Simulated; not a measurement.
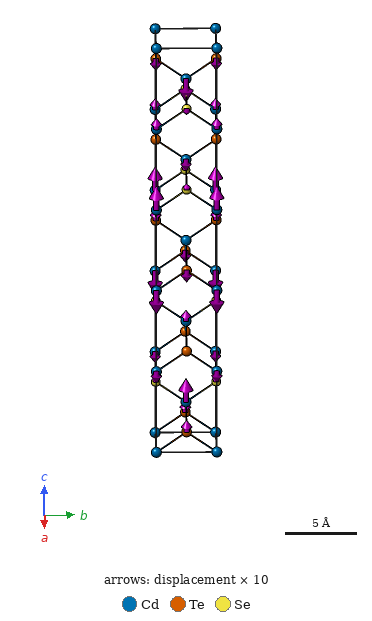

This is a relaxation of a crystal of Cd5Te3Se2 (a generated structure, set up in I-4m2) (coarse preliminary run). The starting structure is drawn; purple arrows show the displacements (the part carried along by the change of the cell is left out), 10 times their true length.

Style: ball-and-stick. Shown: the conventional cell (2 times the calculation's cell), from a free direction. Lengths and directions refer to the drawn axes.

Method: DFT PBE, scalar-relativistic, plane waves, PAW. Set-up: plane-wave cutoff 420 eV; k-point mesh 6 × 6 × 6; occupations gaussian; smearing width 0.1 eV; no spin polarisation; cell and atoms relaxed; force threshold 0.04 eV/Å; at most 70 steps.

### Atoms of which element are displaced furthest, and by how much?

Cadmium: up to 0.18 Å, against 0.09 Å for tellurium.

### What happened in the run?

The largest moves relative to the cell, 0.18 Å, are those of Cd atoms. Largest moves by element: Cd 0.18 Å, Te 0.09 Å, Se 0.05 Å. The drawn cell changes as follows: a = b 4.295 → 4.564 Å (+6.3 %), c 30.373 → 32.178 Å (+5.9 %); the volume changes by +19.6 %. Near-neighbour distances that change, for instance: Cd–Te 2.630 → 2.846 Å, Cd–Se 2.630 → 2.718 Å. Bond angles that change, for instance: Cd–Se–Cd 109.5° → 114.3°, Se–Cd–Se 109.5° → 114.3°, Cd–Te–Cd 109.5° → 106.7°. The space group stays I-4m2 (No. 119). The energy falls by 188 meV per atom in 3 accepted moves (4 points after the start). Largest force component: 1.1 eV/Å at the start, 0.0026 eV/Å at the end. Pressure: 11.14 GPa at the start and 0.03 GPa at the end. The SCF was repeated once at an unchanged geometry on a basis and grid sized afresh for the cell, which shifted the energy by 0.9 meV per atom at most. The run took 2.2 min on 4 threads of AMD EPYC 7R43 64-Core Processor (Zen 3), on a shared host, peak memory 1.5 GiB.
